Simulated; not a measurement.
**Geometry relaxation, with input and output: CdO**

System: CdO (F-43m, 2 atoms in the cell).
Method: DFT, PBEsol, all-electron LAPW, scalar-relativistic, no spin polarisation.

It belongs to a series of runs on one base structure; here: zincblende relaxed under pressure, LAPW.

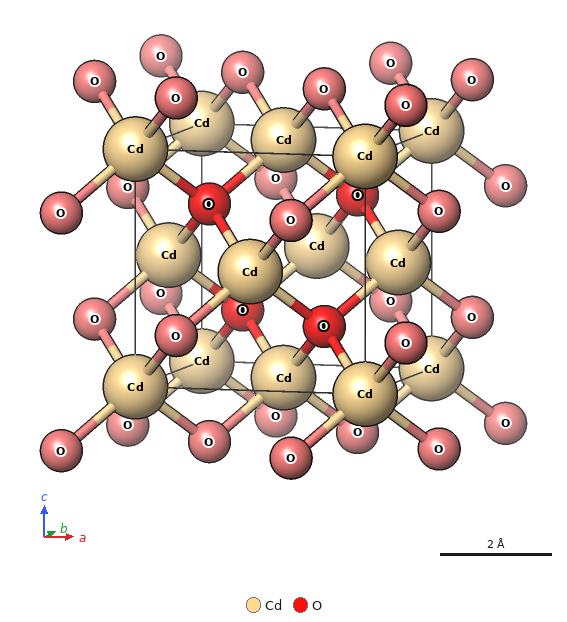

Figure 1. The starting structure (ball-and-stick view of the cell 4 times as large as that of the calculation, set on its symmetry axes, seen slightly off an axis; neighbours outside the cell are drawn fainter).

## Input
```yaml
crystal:
  lattice:
    - [0.0, 2.1573429819, 2.1573429819]
    - [2.1573429819, 0.0, 2.1573429819]
    - [2.1573429819, 2.1573429819, 0.0]
  atoms:
    - { symbol: Cd, position: [0.0, 0.0, 0.0] }
    - { symbol: O, position: [0.25, 0.25, 0.25] }
kpoints:
  mp_grid: { grid: [16, 16, 16] }
scf:
  occupations: { method: fermi_dirac, width: 0.08 }
hamiltonian:
  xc: pbesol
  pseudopotentials: { kind: all_electron, lapw: { basis_error: 0.0005 } }
output:
  forces: true
  stress: true
  eigenvalues: true
relax:
  f_tol: 0.005
  max_steps: 12
  cell: { p_target: 150.0, stress_tol: 0.075 }
```

Hardware: 1 thread of Intel Xeon (Granite Rapids), 192 GiB of memory available, shared host.

Run as:
```bash
dft run input.yaml --threads 1 --pin off --max-ram 3584MiB --backend cpu --events-out ev --progress --plain --runs-dir out
```

## Log
```
The last accepted step is kept in [file] (removed where the run ends without a failure and the disk answers)
LAPW: plane waves up to 12.190 Å⁻¹, error target 5.0e-4 eV per atom; small_component_spin mean_spin; O in spheres of 0.800 Å, 8 of its electrons in bands, Dirac shells []; Cd in spheres of 1.012 Å, 38 of its electrons in bands, Dirac shells [] (how accurate: hamiltonian.pseudopotentials.lapw.basis_error, Limitations)
Engine: dft, x86_64-unknown-linux-gnu
Pseudopotentials: kind: all_electron
Pseudopotential: Cd, LAPW, valence charge 38, lapw/all_electron/scalar/gaussian/Cd, Koelling and Harmon's equation, gaussian nucleus
Pseudopotential: O, LAPW, valence charge 8, lapw/all_electron/scalar/gaussian/O, Koelling and Harmon's equation, gaussian nucleus
Functional definition: PBEsol
  exchange = pbesol_x
  correlation = pbesol_c
Crystal: 2 atoms, lattice volume = 20.081 Å³
Basis set: ecut = 566.1820051688771 eV, 609 PW (Γ), exchange–correlation at level 2
Bands: 28, of which v1, the nominal top of the filled ones, is band 23 counted from 1 (22 counted from 0)
Symmetry: 24 space group operations
Space group: F-43m (ITA 216), of the structure as read, at distance tolerance 2.7e-5 Å
k-points: 145 of 4096 (time reversal used)
Non-local potential: Cd, projectors of the file, none
Non-local potential: O, projectors of the file, none
Initial density: superposition of atomic densities (chi_scale 0.1, normalization cell, long waves kept (reshape's long-wave potential 0.00 eV rms))
Initial wavefunctions: plane waves of lowest kinetic energy (no species holds an atomic orbital)
Functional: x = pbesol(κ = 0.804, μ = 0.12345679012345678), c = pbesol(β = 0.046)
iter 1 solved again at ethr=9.81e-3 eV; its pass at ethr=1.00e-1 eV (dr2=4.51e0 eV) is discarded
SCF iter   1: F=—  HF=-154204.843162 eV  |F-HF|=—  |Δ(HF+E_count)|=         —  Δρ=1.47e-1  dr2=4.51e0  ethr=9.81e-3  ⟨swp⟩=2.0  Hψ=25445  notcnv=0
preconditioner: auto → none  [insulator: Δε(μ)=0.264 eV  Ē_g=20.478 eV  σ=0.080 eV  W_gap=0.58  n_scr=14 (ndim 8)  ℏωp=35.2 eV  f_vac=0.039  D(μ)=0.01/eV (n_scr^D=0)  ε∞_Penn≈3.9]
SCF iter   2: F=—  HF=-154203.165475 eV  |F-HF|=—  |Δ(HF+E_count)|=    1.68e0  Δρ=5.87e-2  dr2=5.44e-1  ethr=9.81e-3  ⟨swp⟩=3.0  Hψ=11854  notcnv=0
iter 3 solved again at ethr=7.36e-5 eV; its pass at ethr=1.18e-3 eV (dr2=3.38e-2 eV) is discarded
SCF iter   3: F=—  HF=-154202.661730 eV  |F-HF|=—  |Δ(HF+E_count)|=   5.04e-1  Δρ=1.32e-2  dr2=3.39e-2  ethr=7.36e-5  ⟨swp⟩=2.0  Hψ=21042  notcnv=0
SCF iter   4: F=—  HF=-154202.653385 eV  |F-HF|=—  |Δ(HF+E_count)|=         —  Δρ=2.23e-3  dr2=6.08e-4  ethr=7.36e-5  ⟨swp⟩=2.0  Hψ=11922  notcnv=0
the basis was enlarged: its passes take 263.5 KiB over the memory plan, 1 of 1 planned eigensolver slots
SCF iter   5: F=—  HF=-154202.651997 eV  |F-HF|=—  |Δ(HF+E_count)|=   1.39e-3  Δρ=9.04e-4  dr2=1.76e-4  ethr=1.32e-6  ⟨swp⟩=2.2  Hψ=11640  notcnv=0
SCF iter   6: F=—  HF=-154202.651927 eV  |F-HF|=—  |Δ(HF+E_count)|=   7.01e-5  Δρ=3.47e-4  dr2=2.75e-5  ethr=3.82e-7  ⟨swp⟩=2.4  Hψ=11707  notcnv=0
SCF iter   7: F=—  HF=-154202.651920 eV  |F-HF|=—  |Δ(HF+E_count)|=   6.51e-6  Δρ=8.71e-5  dr2=1.78e-6  ethr=5.97e-8  ⟨swp⟩=2.0  Hψ=11609  notcnv=0
SCF iter   8: F=-154202.651920 eV  HF=-154202.651920 eV  |F-HF|=7.97e-9  |Δ(HF+E_count)|=   4.01e-7  Δρ=8.42e-6  dr2=1.66e-8  ethr=3.87e-9  ⟨swp⟩=2.0  Hψ=11609  notcnv=0
SCF 1 converged in 8 iterations: F = -154202.651920 eV  dr2 = 1.66e-8
relax step   1: F+E_penalty+E_count = -154202.65191985 eV  Δ(F+E_penalty+E_count) = +0.000e0 eV  max|allowed force component| = 6.291e-16 eV/Å  Δτ_max = 0.0000 Å  P = +149.933 GPa  Ω = 20.081 Å³  (8 SCF iters, accepted)
Initial density: handed on by an earlier stage of this run
Initial wavefunctions: those handed on with the density
iter 1 solved again at ethr=3.62e-11 eV; its pass at ethr=1.00e-1 eV (dr2=1.66e-8 eV) is discarded
SCF iter   1: F=—  HF=-154202.651921 eV  |F-HF|=—  |Δ(HF+E_count)|=         —  Δρ=8.43e-6  dr2=1.67e-8  ethr=3.62e-11  ⟨swp⟩=4.2  Hψ=19281  notcnv=0
preconditioner: auto → Kerker (q_TF=auto, 3.132 Å⁻¹)  [metal: Δε(μ)=0.097 eV  Ē_g=19.910 eV  σ=0.080 eV  W_gap=0.29  n_scr=14 (ndim 8)  ℏωp=35.2 eV  f_vac=0.134  D(μ)=0.09/eV (n_scr^D=0)]
SCF iter   2: F=-154202.651920 eV  HF=-154202.651920 eV  |F-HF|=2.33e-9  |Δ(HF+E_count)|=   1.03e-6  Δρ=5.38e-6  dr2=6.98e-9  ethr=3.62e-11  ⟨swp⟩=2.0  Hψ=11609  notcnv=0
SCF 2 converged in 2 iterations: F = -154202.651920 eV  dr2 = 6.98e-9
relax step   2: F+E_penalty+E_count = -154202.65191985 eV  Δ(F+E_penalty+E_count) = -3.434e-9 eV  max|allowed force component| = 5.551e-16 eV/Å  Δτ_max = 0.0000 Å  P = +149.933 GPa  Ω = 20.081 Å³  stress off target by 6.67e-2 GPa  SCF on the basis re-selected at this cell (its energy is not comparable with the rows above)  (2 SCF iters)
```

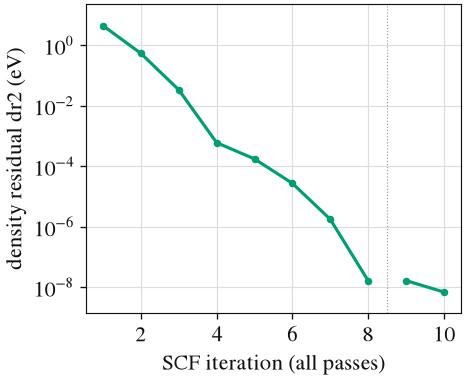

Figure 2. Convergence of the self-consistent field: density residual dr2 against the SCF iteration. The dotted lines part the SCF passes of the relaxation: geometry steps, rejected trials and re-solves on a re-selected basis. The passes take 8 and 2 iterations.

```
basis re-selected at this cell: Δ(F+E_penalty+E_count) = -3.434e-9 eV, ΔP = +0.001 GPa vs the last step (what re-selecting the basis moved, after the strain that the cell walked since its last selection, with what the two solves' SCF thresholds leave and, on support functions, any second-order correction that the steps lacked; it is no measure of the basis error at this ecutwfc). This SCF's stress stands 6.67e-2 GPa from its target on what of the cell is left free (relax.cell.stress_tol is 7.50e-2 GPa) and its largest allowed force component is 5.55e-16 eV/Å (relax.f_tol is 5.00e-3 eV/Å): within both
SCF converged after 2 iterations
Free energy (F): -154202.651920 eV
Harris-Foulkes:  -154202.651920 eV  (|F-HF|=2.33e-9)
Internal energy: -154202.649703 eV  (E = F + TS)
E sigma→0 (E₀):  -154202.650811 eV
Entropy (-TS):   -0.002217 eV (-1.109 meV/atom)
Fermi energy:    20.705584 eV
--- Per-component energies (eV) ---
  E_band       = -9703.481339
  E_kinetic    = 161478.797110
  E_xc         = -4373.932391
  E_electrostatic = -311307.514421  (all electrons and nuclei)
  E_smearing   = -0.002217  (= −TS)
  E_closure    = 0.000000  (closes the sum)
  E_atoms      = -154197.890198  (free atoms, spherical and without spin; not in F)
  Σ components = -154202.651920   (vs F -154202.651920, Δ=0.00e0)
  Basis errors (estimates in eV, not in F): energy 2.2e-4 per atom: plane waves 2.0e-4 (1.3e-4 summed), levels above the bands 3.1e-104, relativity 2.9e-8, radial functions 1.6e-5, core shells 1.5e-10; eigenvalues (radial functions only) 1.7e-6; not estimated: angular momenta, meshes, grids; target (lapw.basis_error) 5.0e-4; muffin-tin radii O 0.800 Å, Cd 1.012 Å
--- Forces (eV/Å), atoms counted from 1 ---
  atom   1  Cd    -0.00000000     0.00000000    -0.00000000
  atom   2  O      0.00000000    -0.00000000     0.00000000
  max |Σ_I F_I| component: 1.30e-16 eV/Å
--- Stress (GPa, compression-positive) ---
      149.933316       0.000000      -0.000000
        0.000000     149.933316       0.000000
       -0.000000       0.000000     149.933316
  P = ⅓ Tr σ = 149.9333 GPa (1499.333 kbar)
--- Band table (eV; the first three rows and the last of 145) ---
  k-point 0: bands = ["-707.4648", "-575.0647", "-575.0647", "-575.0647", "-483.3678", "-367.9008", "-367.9008", "-367.8990", "-367.8990", "-367.8990", "-80.8307", "-42.0028", "-42.0028", "-42.0028", "-0.8582", "9.8242", "9.8242", "9.8242", "12.8068", "12.8068", "19.4504", "20.6310", "20.6310", "20.6310", "34.8968", "34.8968", "34.8968", "39.9365"]
  k-point 1: bands = ["-707.4648", "-575.0647", "-575.0647", "-575.0647", "-483.3678", "-367.9008", "-367.9008", "-367.8990", "-367.8990", "-367.8990", "-80.8305", "-42.0054", "-42.0032", "-42.0032", "-0.8260", "9.8173", "9.8539", "9.8539", "12.7976", "12.7976", "19.4287", "20.5894", "20.5894", "20.6653", "34.2871", "34.9635", "34.9635", "39.8243"]
  k-point 2: bands = ["-707.4648", "-575.0647", "-575.0647", "-575.0647", "-483.3678", "-367.9008", "-367.9008", "-367.8990", "-367.8990", "-367.8990", "-80.8299", "-42.0131", "-42.0044", "-42.0044", "-0.7351", "9.8160", "9.9363", "9.9363", "12.7781", "12.7781", "19.1692", "20.4654", "20.4654", "20.9531", "32.9606", "35.1299", "35.1299", "39.6306"]
  k-point 144: bands = ["-707.4648", "-575.0647", "-575.0647", "-575.0647", "-483.3678", "-367.9008", "-367.9008", "-367.8990", "-367.8990", "-367.8990", "-80.8236", "-42.0559", "-42.0456", "-42.0299", "0.1429", "10.1743", "11.4602", "11.8848", "12.8437", "14.7480", "14.8779", "15.0505", "17.7655", "27.7482", "30.5996", "31.2774", "32.0405", "41.2009"]
--- Relaxed structure (1 steps of the walk, 1 accepted, 1 SCFs on fresh bases) ---
  F+E_penalty+E_count = -154202.65191985 eV   max|allowed force component| = 5.551e-16 eV/Å   (the final SCF, on the basis selected at the relaxed cell)
  cell:  # Å, volume = 20.0811 Å³
    - [0.0, 2.1573429819, 2.1573429819]
    - [2.1573429819, 0.0, 2.1573429819]
    - [2.1573429819, 2.1573429819, 0.0]
  atoms:
    - { symbol: Cd, position: [0.0, 0.0, 0.0] }
    - { symbol: O, position: [0.25, 0.25, 0.25] }
```

## Trajectory as extended XYZ (Å, eV, eV/Å), 2 frames, from step=1 to step=2
```
2
Lattice="0.0000 2.1573 2.1573 2.1573 0.0000 2.1573 2.1573 2.1573 0.0000" Properties=species:S:1:pos:R:3:forces:R:3 step=1 energy=-154202.65192 pressure_GPa=149.93
Cd    0.0000    0.0000    0.0000    0.0000   0.0000   0.0000
O     1.0787    1.0787    1.0787    0.0000   0.0000   0.0000
2
Lattice="0.0000 2.1573 2.1573 2.1573 0.0000 2.1573 2.1573 2.1573 0.0000" Properties=species:S:1:pos:R:3:forces:R:3 step=2 energy=-154202.65192 pressure_GPa=149.93
Cd    0.0000    0.0000    0.0000    0.0000   0.0000   0.0000
O     1.0787    1.0787    1.0787    0.0000   0.0000   0.0000
```

## Results in brief

- outcome: converged
- space group (tolerance 0.01 Å): F-43m (216)
- electrons in bands (core shells apart): 46
- free energy: −154202.6519 eV
- Fermi energy: 20.706 eV
- pressure: 149.93 GPa
- final volume: 20.08 Å³
- largest force (length of the vector) at the end: under 0.001 eV/Å
- final cell: a = 3.051 Å, b = 3.051 Å, c = 3.051 Å, α = 60.00°, β = 60.00°, γ = 60.00°
- wall time: 65 s
- peak memory: 0.66 GiB

The cell was relaxed to the target pressure of the input; what is minimised is then the enthalpy E + pV.
